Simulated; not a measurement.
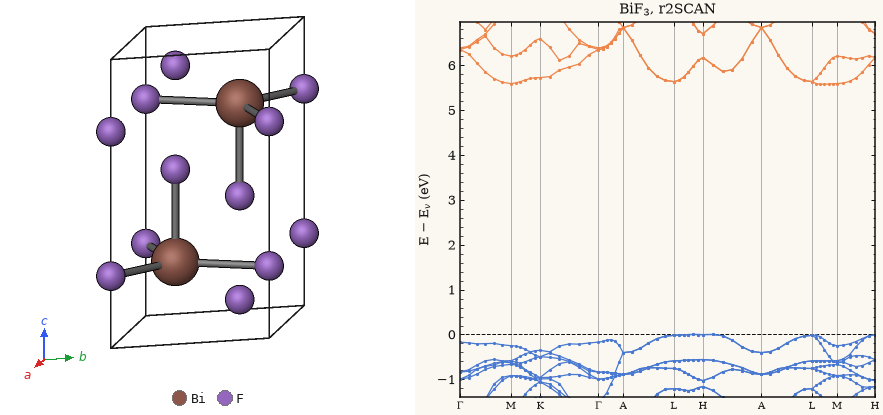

Band structure of BiF₃, space group P6_3/mmc (No. 194), 8 atoms in the cell, a structure borrowed from another compound, beside the structure. Computed with an electronic-structure code: DFT with r2SCAN, PAW plane waves, no spin polarisation, 7×7×4 k mesh, 500 eV cutoff, Gaussian smearing of 0.012 eV. Energies are counted from the top of the valence band. The path runs straight from each named point to the next. The path has few k points, so lines between them are rough.

The material is gapped. The gap along this path is 5.58 eV, from the valence-band top between L and H to the conduction-band bottom between L and M; the smallest direct gap, between L and M, is only slightly larger at 5.61 eV. The top valence band spans 0.4 eV and the lowest conduction band 1.3 eV. The direct gaps are 5.84 eV at M, 5.66 eV at L and 6.18 eV at H.

The structure was built from a prototype or by substitution, so it need not be a known phase. The atoms aren't at rest in this cell (largest force 0.4 eV/Å), so the relaxed material can differ. The cell is at −6 GPa in this functional. Spin-orbit coupling is left out, which matters for Bi.

Cost: the run behind this (8 atoms in its input) took 70 s of wall time on one thread (processor not recorded). The program was a development build.
